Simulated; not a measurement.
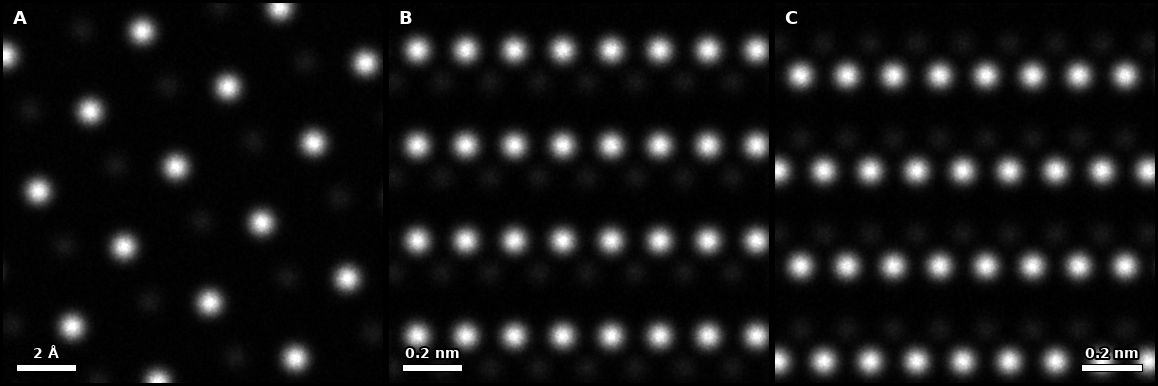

Three views of YbS (P-6m2, No. 187) along different zone axes. The image is simulated as a sum over atoms of Z^1.7, blurred by a 0.65 Å probe (no channelling). Shot noise was added. Model: the input geometry of a calculation; the starting structure was generated, so it need not be a known form of this composition.

```
CELL_PARAMETERS angstrom
3.76351 0.00000 0.00000
-1.88176 3.25930 0.00000
0.00000 0.00000 3.49753
ATOMIC_POSITIONS crystal
Yb 0.00000 0.00000 0.00000
S 0.66667 0.33333 0.50000
```

### Match the panels to the zone axes [100], [102] and [201].

A is [100]: projected cell 3.26 × 3.50 Å, 90°, plane group pm. B is [102]: projected cell 1.66 × 3.26 Å, 90°, plane group pm. C is [201]: projected cell 1.59 × 3.35 Å, 104°, plane group cm.

Time and hardware: the PBEsol single point behind this (2 atoms in its input) took 15 s on 4 threads (processor not recorded). The program was a development build.
